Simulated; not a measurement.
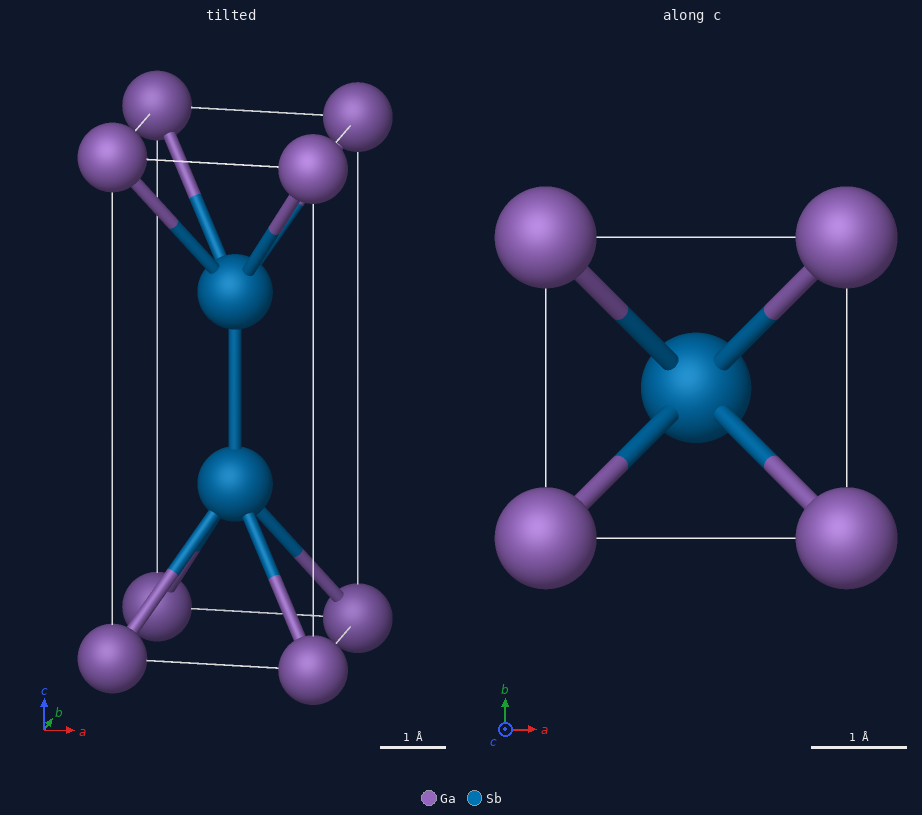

We look at a ball-and-stick model of the crystal slightly off an axis and along the c axis. Thin lines show the conventional unit cell, with boundary atoms drawn in all their periodic places. Cell: a = 3.17 Å, b = 3.17 Å, c = 7.99 Å, α = 90.00°, β = 90.00°, γ = 90.00°.

The cell started as a structure type filled with these elements by a generator (whether the compound takes this form wasn't checked). Earlier steps of the study may have refined or changed the cell and positions. It was the input of a calculation with the program.

What can be read from this drawing?

Answer. Formula: GaSb2. The symmetry is that of P4/mmm (No. 123), on a primitive tetragonal lattice. Atoms per cell: 3 (1 Ga, 2 Sb). With all contacts inside bonding distance counted, the coordination numbers are Ga 8 and Sb 9.

All computed values are from DFT PBE, scalar-relativistic, plane waves, PAW. Settings: a 420 eV plane-wave basis, the zone sampled with 14×14×8 points, Gaussian smearing of 0.1 eV, no spin polarisation.

Is it conducting or gapped at this level?

Answer. No gap: in this calculation bands cross the Fermi level.

State the Bader charges by element.

Answer. Ga +0.16 e; Sb -0.08 e.

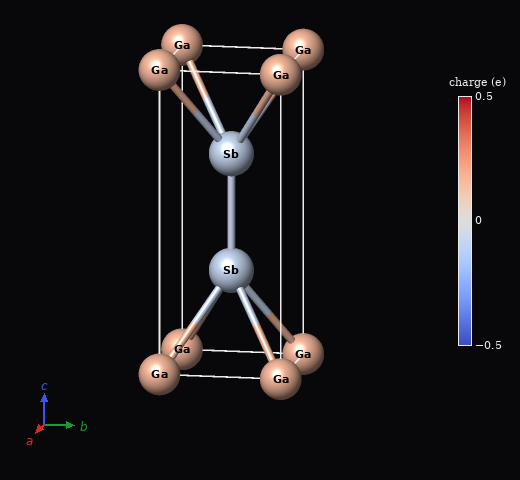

The atoms coloured by those charges. The run's cell of 3 atoms is drawn.

Has the structure come to rest?

Answer. Yes. All forces vanish to within 0.01 eV/Å. The pressure is 0.0 GPa, close to zero.

Time and hardware: the PBE single point behind this (3 atoms in its input) took 32 s of wall time on one thread of AMD EPYC 9R45 (Zen 5), with a peak memory of 0.71 GiB. Command: `dft run input.yaml --threads 1 --pin off --max-ram 2560MiB --backend cpu --events-out ev --progress --plain --runs-dir out`. The host was shared, so the time is rough. The program was a development build.
